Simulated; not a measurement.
Run report: GeSi16, geometry relaxation (part 1 of 2)

- system: GeSi16 (defect cell, 17 atoms in the cell)
- method: DFT PBE, scalar-relativistic, plane waves, PAW, PAW set soft_1, no spin polarisation

It belongs to a series of runs on one base structure; here: end point B relaxed.

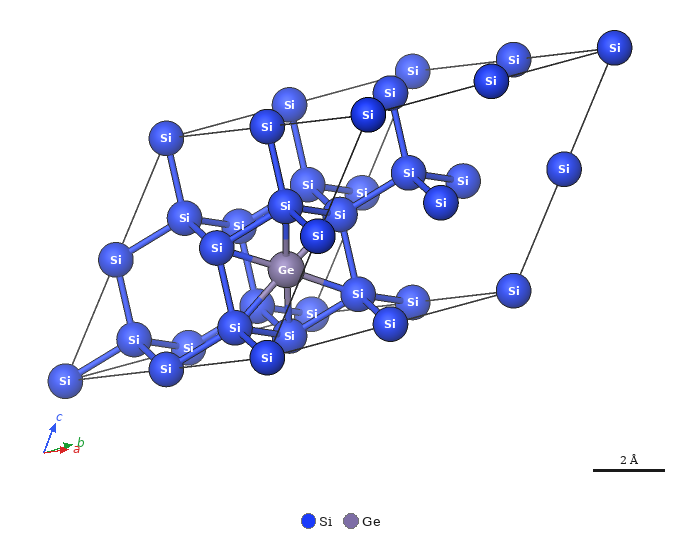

*The structure as given in the input (ball-and-stick view of the cell of the calculation, seen at an oblique angle).*

Near neighbours in the crystal (not all of them lie inside the picture): Si has 4 Si at 2.35 Å; Si has 1 Ge at 2.23 to 2.28 Å and 4 Si at 2.35 Å; Ge has 6 Si at 2.23 to 2.28 Å.

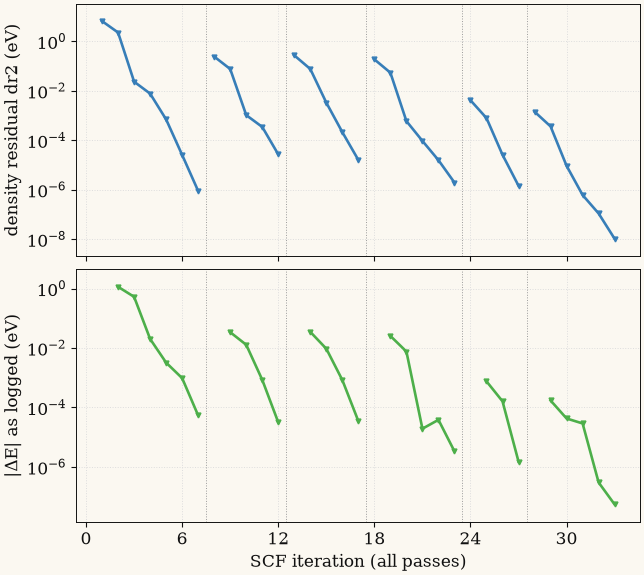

*Convergence of the self-consistent field: density residual dr2 and size of the energy change against the SCF iteration. The dotted lines part the SCF passes of the relaxation: geometry steps, rejected trials and re-solves on a re-selected basis.*

The 6 passes take 4 to 7 iterations each, 33 in all.

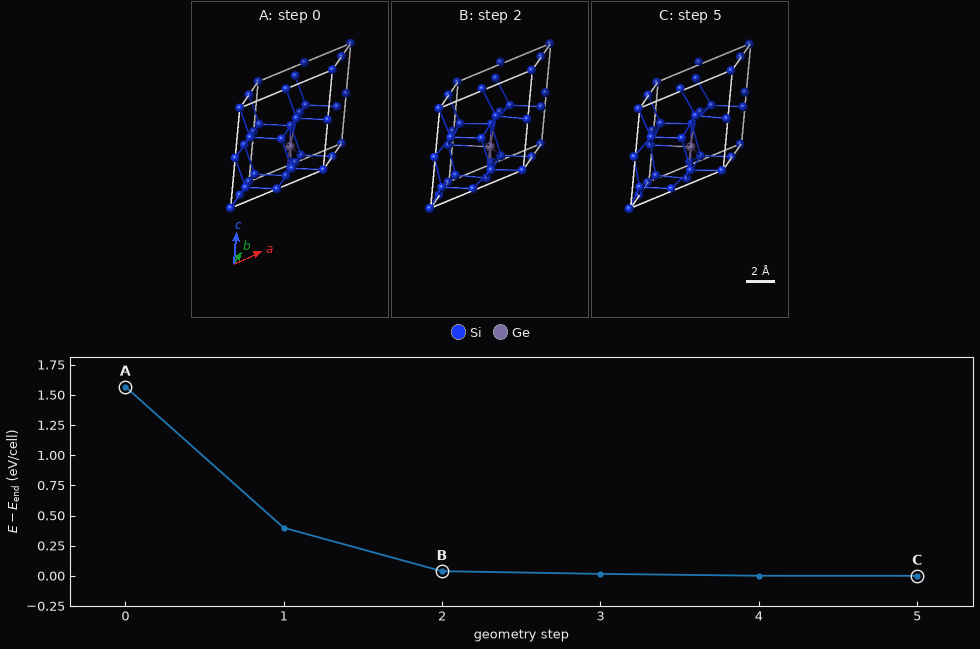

*Frames of the relaxation (ball-and-stick view of the cell of the calculation, seen slightly off an axis) above the curves, on which the letters mark them (the first geometry is step 0 here and step 1 in the log).*

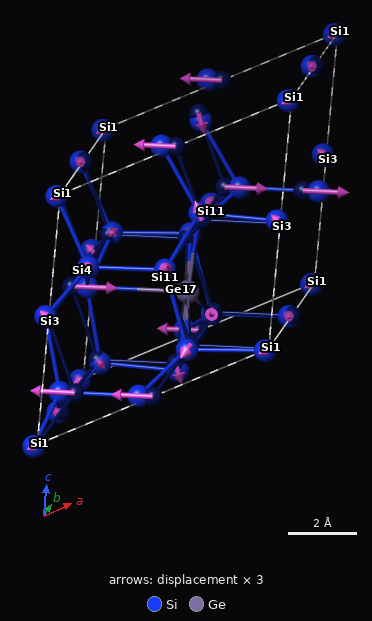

*Start (faint) and end (solid) with the displacements as pink arrows, magnified 3 times (ball-and-stick view of the cell of the calculation, seen slightly off an axis).*

The largest move is that of Si7, 0.47 Å. Largest moves by element: Si 0.47 Å, Ge 0.05 Å. The lattice vectors keep their values. Among the contacts that change: Si7–Ge17 3.445 → 3.024 Å, Si11–Ge17 2.230 → 2.447 Å, Si12–Ge17 2.249 → 2.442 Å, Si13–Ge17 2.257 → 2.448 Å. Among the angles that change: Si6–Si13–Si16 109.5° → 123.0°, Si1–Si10–Si9 109.5° → 122.2°, Si11–Si16–Si13 109.5° → 97.1°. The energy falls by 1.567 eV per cell of the calculation in 5 geometry steps. Largest force component: 3 eV/Å at the start, 0.011 eV/Å at the end. (Atoms are counted from 1 in the order of the input.)

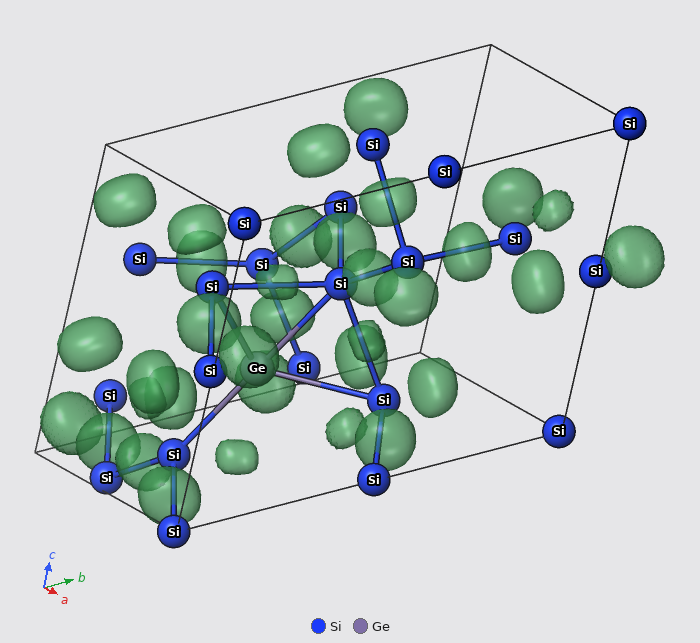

*Isosurface of the electron localisation function at 0.85 (green), seen slightly off an axis. Core shells and regions of very low density are left out. Sticks mark near contacts. The outline is the calculation cell.*

The ELF exceeds this value in 32 regions between bonded Si–Si atoms (shared pairs), counted in one cell of 17 atoms. Along the contacts the grid gives the following. Si–Ge (2.44 Å): the ELF is about 0.55 at the midpoint. The plotted fields are those of the smooth pseudo-waves, so they aren't physical inside the PAW spheres.

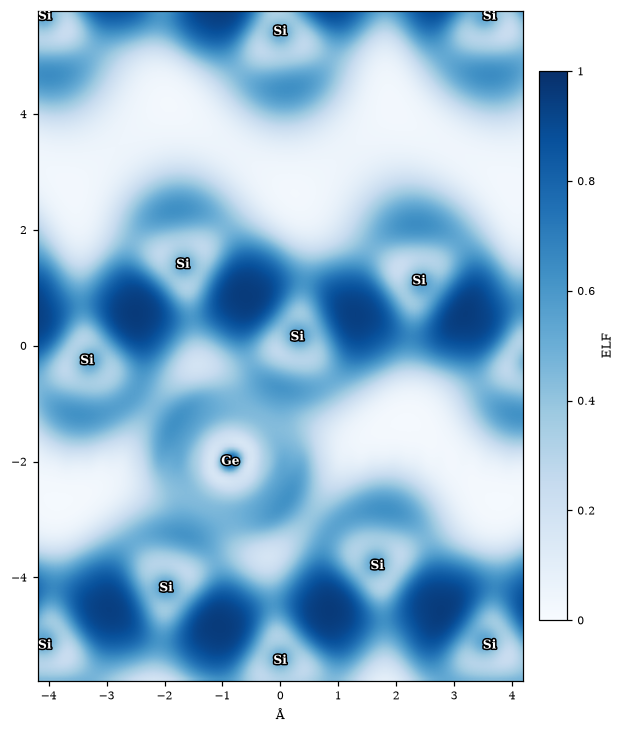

*Electron localisation function on the (011̄) plane of the calculation cell.*

The section cuts through Si and Ge sites. Si–Si (2.32 Å): the ELF peaks at about 0.95 between the atoms, which marks a shared electron pair. Si–Ge (2.44 Å): the ELF is about 0.55 at the midpoint. Si–Si (2.38 Å): the ELF peaks at about 0.95 between the atoms, which marks localised, shared-pair bonding. The strong features right at Ge lie inside the PAW spheres (semicore, d or f shells) and say nothing about bonding.

These pictures come from the run below.

## Input file
```yaml
crystal:
  lattice:
    - [0.0, 5.43, 5.43]
    - [5.43, 0.0, 5.43]
    - [5.43, 5.43, 0.0]
  atoms:
    - { symbol: Si, position: [0.0, 0.0, 0.0] }
    - { symbol: Si, position: [0.125, 0.125, 0.125] }
    - { symbol: Si, position: [0.0, 0.0, 0.5] }
    - { symbol: Si, position: [0.125, 0.125, 0.625] }
    - { symbol: Si, position: [0.0, 0.5, 0.0] }
    - { symbol: Si, position: [0.125, 0.625, 0.125] }
    - { symbol: Si, position: [0.0, 0.5, 0.5] }
    - { symbol: Si, position: [0.125, 0.625, 0.625] }
    - { symbol: Si, position: [0.5, 0.0, 0.0] }
    - { symbol: Si, position: [0.625, 0.125, 0.125] }
    - { symbol: Si, position: [0.5, 0.0, 0.5] }
    - { symbol: Si, position: [0.625, 0.125, 0.625] }
    - { symbol: Si, position: [0.5, 0.5, 0.0] }
    - { symbol: Si, position: [0.625, 0.625, 0.125] }
    - { symbol: Si, position: [0.5, 0.5, 0.5] }
    - { symbol: Si, position: [0.625, 0.625, 0.625] }
    - { symbol: Ge, position: [0.54936024, 0.3156286, 0.31967122] }
basis:
  ecutwfc: 420.0
kpoints:
  mp_grid: { grid: [2, 2, 2] }
hamiltonian:
  xc: pbe
  pseudopotentials: { kind: paw, paw: { folder: soft_1 } }
scf:
  occupations: { method: gaussian, width: 0.05 }
  lower_state_search: "off"
relax:
  f_tol: 0.03
  max_steps: 60
  adjacent_minimum: "off"
output:
  write_density: true
  write_potential: true
  elf: true
  volumetric_format: npy
```

Run as:
```bash
dft run input.yaml --threads 1 --pin off --max-ram 3072MiB --backend cpu --events-out ev --progress --plain --runs-dir out
```

## Output
```
Engine: dft, x86_64-unknown-linux-gnu
Pseudopotentials: kind: paw
Pseudopotential: Si, paw, valence charge 4, recommended cutoff 420 eV (normal), [file]
Pseudopotential: Ge, paw, valence charge 14, recommended cutoff 420 eV (normal), [file]
Functional definition: PBE
  parameter kappa = 0.804
  parameter beta = 0.06672455060314922
  exchange = pbe_x(kappa = kappa, mu = beta*pi^2/3)
  correlation = pbe_c(beta = beta)
Crystal: 17 atoms, lattice volume = 320.206 Å³
Basis set: ecut = 420 eV, 6231 PW (Γ), exchange–correlation on 108×108×108 points (8 copies of the dense FFT grid, shifted against one another)
Bands: 56, of which v1, the nominal top of the filled ones, is band 39 counted from 1 (38 counted from 0)
Symmetry: 1 space group operations
Space group: P1 (ITA 1), of the structure as read, at distance tolerance 6.8e-5 Å
k-points: 8
Non-local potential: Si, projectors of the file, l = 0: 2, l = 1: 2, l = 2: 1
Non-local potential: Ge, projectors of the file, l = 0: 2, l = 1: 2, l = 2: 3, l = 3: 1
PAW form: soft (Blöchl's): semilocal exchange-correlation on the pseudo side does not see the compensation charge
PAW one-centre angular grid: Si, 110 points (default); XC on 64 Gauss nodes
PAW one-centre angular grid: Ge, 590 points (default); XC on 64 Gauss nodes
Initial density: superposition of atomic densities (chi_scale 0.1, normalization cell, long waves kept (reshape's long-wave potential 0.02 eV rms))
Initial wavefunctions: pseudopotential atomic-orbital guess
Functional: x = pbe(κ = 0.804, μ = 0.2195149727645171), c = pbe(β = 0.06672455060314922)
SCF iter   1: F=—  HF=-14463.095985 eV  |F-HF|=—  |Δ(HF+E_count)|=         —  Δρ=4.63e-2  dr2=6.57e0  ethr=3.10e-3  ⟨swp⟩=9.5  Hψ=2668  notcnv=0  defer=17
preconditioner: auto → Resta (q_TF=auto, 2.156 Å⁻¹)  ε∞=5.3  [insulator: Δε(μ)=0.506 eV  Ē_g=8.246 eV  σ=0.050 eV  W_gap=0.64  n_scr=58 (ndim 8)  ℏωp=17.1 eV  f_vac=0.000  D(μ)=7.71/eV (n_scr^D=58)  ε∞_Penn≈5.3]
SCF iter   2: F=—  HF=-14461.953238 eV  |F-HF|=—  |Δ(HF+E_count)|=    1.14e0  Δρ=2.68e-2  dr2=2.27e0  ethr=3.10e-3  ⟨swp⟩=2.0  Hψ=542  notcnv=0  defer=73
SCF iter   3: F=—  HF=-14461.427930 eV  |F-HF|=—  |Δ(HF+E_count)|=   5.25e-1  Δρ=2.43e-3  dr2=2.34e-2  ethr=2.91e-3  ⟨swp⟩=3.1  Hψ=620  notcnv=0  defer=77
SCF iter   4: F=—  HF=-14461.447999 eV  |F-HF|=—  |Δ(HF+E_count)|=   2.01e-2  Δρ=1.31e-3  dr2=7.69e-3  ethr=3.00e-5  ⟨swp⟩=2.0  Hψ=710  notcnv=0  defer=93
SCF iter   5: F=—  HF=-14461.444791 eV  |F-HF|=—  |Δ(HF+E_count)|=   3.21e-3  Δρ=4.33e-4  dr2=6.95e-4  ethr=9.86e-6  ⟨swp⟩=2.0  Hψ=777  notcnv=0  defer=93
SCF iter   6: F=—  HF=-14461.445757 eV  |F-HF|=—  |Δ(HF+E_count)|=   9.66e-4  Δρ=9.34e-5  dr2=2.55e-5  ethr=8.91e-7  ⟨swp⟩=2.0  Hψ=668  notcnv=0  defer=93
SCF iter   7: F=-14461.445811 eV  HF=-14461.445810 eV  |F-HF|=7.48e-7  |Δ(HF+E_count)|=   5.37e-5  Δρ=1.44e-5  dr2=8.91e-7  ethr=2.88e-8  ⟨swp⟩=11.8  Hψ=3660  notcnv=0
SCF 1 converged in 7 iterations: F = -14461.445811 eV  dr2 = 8.91e-7
  greatest PAW one-centre occupation: 0.998 electrons in one spin orbital (limit 2), on the Ge atom at site 16 (counted from 0), in its partial waves of l = 2
relax step   1: F+E_penalty+E_count = -14461.44581114 eV  Δ(F+E_penalty+E_count) = +0.000e0 eV  max|allowed force component| = 3.010e0 eV/Å  Δτ_max = 0.0000 Å  (7 SCF iters, dr2 threshold 2.25e-5 eV, accepted)
Initial density: handed on by an earlier stage of this run
Initial wavefunctions: those handed on with the density
iter 1 solved again at ethr=3.11e-4 eV; its pass at ethr=3.10e-3 eV (dr2=2.43e-1 eV) is discarded
SCF iter   1: F=—  HF=-14462.662338 eV  |F-HF|=—  |Δ(HF+E_count)|=         —  Δρ=7.69e-3  dr2=2.42e-1  ethr=3.11e-4  ⟨swp⟩=1.1  Hψ=2046  notcnv=0  defer=65
preconditioner: auto → Kerker (q_TF=auto, 2.156 Å⁻¹)  [metal: Δε(μ)=0.001 eV  Ē_g=8.059 eV  σ=0.050 eV  W_gap=0.01  n_scr=58 (ndim 8)  ℏωp=17.1 eV  f_vac=0.000  D(μ)=5.66/eV (n_scr^D=26)]
SCF iter   2: F=—  HF=-14462.628430 eV  |F-HF|=—  |Δ(HF+E_count)|=   3.39e-2  Δρ=4.52e-3  dr2=7.59e-2  ethr=3.10e-4  ⟨swp⟩=1.5  Hψ=380  notcnv=0  defer=65
SCF iter   3: F=—  HF=-14462.615666 eV  |F-HF|=—  |Δ(HF+E_count)|=   1.28e-2  Δρ=6.63e-4  dr2=1.04e-3  ethr=9.73e-5  ⟨swp⟩=2.0  Hψ=740  notcnv=0  defer=67
SCF iter   4: F=—  HF=-14462.614817 eV  |F-HF|=—  |Δ(HF+E_count)|=   8.49e-4  Δρ=2.76e-4  dr2=3.46e-4  ethr=1.34e-6  ⟨swp⟩=2.0  Hψ=708  notcnv=0  defer=67
SCF iter   5: F=-14462.614852 eV  HF=-14462.614849 eV  |F-HF|=2.98e-6  |Δ(HF+E_count)|=   3.16e-5  Δρ=6.84e-5  dr2=2.69e-5  ethr=1.28e-7  ⟨swp⟩=9.9  Hψ=3391  notcnv=0
SCF 2 converged in 5 iterations: F = -14462.614852 eV  dr2 = 2.69e-5
relax step   2: F+E_penalty+E_count = -14462.61485156 eV  Δ(F+E_penalty+E_count) = -1.169e0 eV  max|allowed force component| = 1.216e0 eV/Å  Δτ_max = 0.1528 Å  (5 SCF iters, dr2 threshold 1.00e-4 eV, accepted)
iter 1 solved again at ethr=3.44e-4 eV; its pass at ethr=3.10e-3 eV (dr2=2.68e-1 eV) is discarded
SCF iter   1: F=—  HF=-14463.019583 eV  |F-HF|=—  |Δ(HF+E_count)|=         —  Δρ=1.02e-2  dr2=2.71e-1  ethr=3.44e-4  ⟨swp⟩=1.0  Hψ=2063  notcnv=0  defer=75
preconditioner: auto → Resta (q_TF=auto, 2.156 Å⁻¹)  ε∞=5.6  [insulator: Δε(μ)=0.184 eV  Ē_g=7.999 eV  σ=0.050 eV  W_gap=0.59  n_scr=58 (ndim 8)  ℏωp=17.1 eV  f_vac=0.000  D(μ)=7.41/eV (n_scr^D=58)  ε∞_Penn≈5.6]
SCF iter   2: F=—  HF=-14462.984769 eV  |F-HF|=—  |Δ(HF+E_count)|=   3.48e-2  Δρ=5.79e-3  dr2=7.62e-2  ethr=3.44e-4  ⟨swp⟩=1.0  Hψ=367  notcnv=0  defer=75
SCF iter   3: F=—  HF=-14462.975339 eV  |F-HF|=—  |Δ(HF+E_count)|=   9.43e-3  Δρ=7.79e-4  dr2=3.31e-3  ethr=9.77e-5  ⟨swp⟩=2.9  Hψ=679  notcnv=0  defer=80
SCF iter   4: F=—  HF=-14462.974505 eV  |F-HF|=—  |Δ(HF+E_count)|=   8.34e-4  Δρ=2.16e-4  dr2=2.13e-4  ethr=4.25e-6  ⟨swp⟩=2.1  Hψ=713  notcnv=0  defer=80
SCF iter   5: F=-14462.974480 eV  HF=-14462.974470 eV  |F-HF|=9.16e-6  |Δ(HF+E_count)|=   3.48e-5  Δρ=7.48e-5  dr2=1.60e-5  ethr=1.19e-7  ⟨swp⟩=10.0  Hψ=3339  notcnv=0
SCF 3 converged in 5 iterations: F = -14462.974480 eV  dr2 = 1.60e-5
relax step   3: F+E_penalty+E_count = -14462.97447960 eV  Δ(F+E_penalty+E_count) = -3.596e-1 eV  max|allowed force component| = 1.827e-1 eV/Å  Δτ_max = 0.1879 Å  (5 SCF iters, dr2 threshold 9.25e-5 eV, accepted)
SCF iter   1: F=—  HF=-14463.029839 eV  |F-HF|=—  |Δ(HF+E_count)|=         —  Δρ=7.86e-3  dr2=1.87e-1  ethr=2.23e-3  ⟨swp⟩=4.8  Hψ=1478  notcnv=0  defer=51
preconditioner: auto → Resta (q_TF=auto, 2.156 Å⁻¹)  ε∞=5.6  [insulator: Δε(μ)=0.231 eV  Ē_g=7.965 eV  σ=0.050 eV  W_gap=1.00  n_scr=58 (ndim 8)  ℏωp=17.1 eV  f_vac=0.000  D(μ)=0.06/eV (n_scr^D=0)  ε∞_Penn≈5.6]
SCF iter   2: F=—  HF=-14463.004430 eV  |F-HF|=—  |Δ(HF+E_count)|=   2.54e-2  Δρ=4.51e-3  dr2=5.40e-2  ethr=2.40e-4  ⟨swp⟩=1.4  Hψ=526  notcnv=0  defer=77
SCF iter   3: F=—  HF=-14462.996843 eV  |F-HF|=—  |Δ(HF+E_count)|=   7.59e-3  Δρ=4.22e-4  dr2=5.96e-4  ethr=6.93e-5  ⟨swp⟩=2.9  Hψ=642  notcnv=0  defer=77
SCF iter   4: F=—  HF=-14462.996863 eV  |F-HF|=—  |Δ(HF+E_count)|=   1.93e-5  Δρ=1.49e-4  dr2=9.42e-5  ethr=7.65e-7  ⟨swp⟩=2.0  Hψ=682  notcnv=0  defer=77
SCF iter   5: F=—  HF=-14462.996824 eV  |F-HF|=—  |Δ(HF+E_count)|=   3.84e-5  Δρ=5.87e-5  dr2=1.57e-5  ethr=1.21e-7  ⟨swp⟩=2.0  Hψ=681  notcnv=0  defer=77
SCF iter   6: F=-14462.996829 eV  HF=-14462.996828 eV  |F-HF|=1.48e-6  |Δ(HF+E_count)|=   3.35e-6  Δρ=2.15e-5  dr2=1.95e-6  ethr=2.68e-9  ⟨swp⟩=9.4  Hψ=3032  notcnv=0
SCF 4 converged in 6 iterations: F = -14462.996829 eV  dr2 = 1.95e-6
relax step   4: F+E_penalty+E_count = -14462.99682915 eV  Δ(F+E_penalty+E_count) = -2.235e-2 eV  max|allowed force component| = 1.900e-1 eV/Å  Δτ_max = 0.1945 Å  (6 SCF iters, dr2 threshold 2.09e-6 eV, accepted)
SCF iter   1: F=—  HF=-14463.013238 eV  |F-HF|=—  |Δ(HF+E_count)|=         —  Δρ=9.49e-4  dr2=4.15e-3  ethr=4.23e-5  ⟨swp⟩=3.4  Hψ=976  notcnv=0  defer=78
preconditioner: auto → Resta (q_TF=auto, 2.156 Å⁻¹)  ε∞=5.6  [insulator: Δε(μ)=0.181 eV  Ē_g=7.960 eV  σ=0.050 eV  W_gap=0.99  n_scr=58 (ndim 8)  ℏωp=17.1 eV  f_vac=0.000  D(μ)=0.44/eV (n_scr^D=0)  ε∞_Penn≈5.6]
SCF iter   2: F=—  HF=-14463.012483 eV  |F-HF|=—  |Δ(HF+E_count)|=   7.56e-4  Δρ=4.95e-4  dr2=7.90e-4  ethr=5.32e-6  ⟨swp⟩=1.1  Hψ=521  notcnv=0  defer=78
SCF iter   3: F=—  HF=-14463.012322 eV  |F-HF|=—  |Δ(HF+E_count)|=   1.61e-4  Δρ=9.25e-5  dr2=2.59e-5  ethr=1.01e-6  ⟨swp⟩=2.0  Hψ=520  notcnv=0  defer=78
SCF iter   4: F=-14463.012323 eV  HF=-14463.012323 eV  |F-HF|=2.56e-7  |Δ(HF+E_count)|=   1.51e-6  Δρ=1.74e-5  dr2=1.45e-6  ethr=2.89e-9  ⟨swp⟩=10.6  Hψ=3527  notcnv=0
SCF 5 converged in 4 iterations: F = -14463.012323 eV  dr2 = 1.45e-6
relax step   5: F+E_penalty+E_count = -14463.01232276 eV  Δ(F+E_penalty+E_count) = -1.549e-2 eV  max|allowed force component| = 4.059e-2 eV/Å  Δτ_max = 0.0162 Å  (4 SCF iters, dr2 threshold 2.26e-6 eV, accepted)
```

Run time: the PBE relaxation behind this (17 atoms in its input) needed 2.1 min of wall time on one thread of AMD EPYC 7571, with a peak memory of 0.61 GiB. The host was shared, and the program was a development build.
